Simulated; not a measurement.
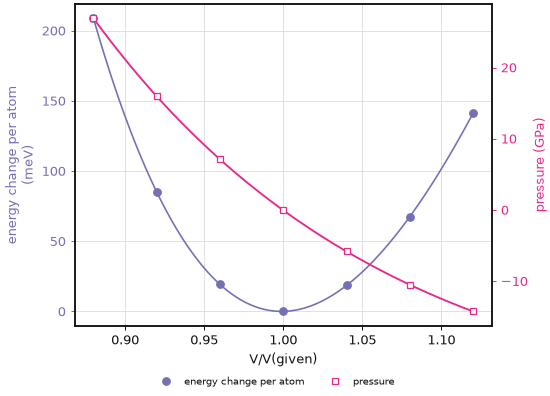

The figure shows the energy change per atom and pressure against V/V(given) for Re, space group Fd-3m (No. 227).

Cell as given: a = 4.048 Å, b = 4.048 Å, c = 4.048 Å, α = 60.00°, β = 60.00°, γ = 60.00°; 2 atoms.

How it was computed, with an electronic-structure code: plane-wave DFT, scalar-relativistic PAW made under PBE with cores redone for the functional, no dispersion; the given relaxed cell is scaled uniformly, energy at zero smearing counts from the unscaled cell, pressure at the given Fermi-Dirac smearing is positive in compression. Level: BLYP, no spin polarisation.

```
       setting     value
   wave cutoff    420 eV
smearing width    0.1 eV
        k mesh  11×11×11
```

V(given) is 23.45 Å³/atom.

Give the fitted equation-of-state parameters.

Answer. A third-order Birch–Murnaghan fit gives V0 = 23.43 Å³/atom, B0 = 161 GPa and B′ = 4.3.

Read off the course of the pressure.

Answer. It falls from 26.90 GPa at V/V(given) 0.88 to −14.25 GPa at 1.12, and changes sign near 1.00.

Time and hardware: 7 timed runs behind this (BLYP equation of state; inputs of 2 atoms) needed 0.8 to 1.1 s of wall time each (median 0.95 s), on 2 threads of Intel Xeon 6975P-C (Granite Rapids). The hosts were shared, and the program was a development build.
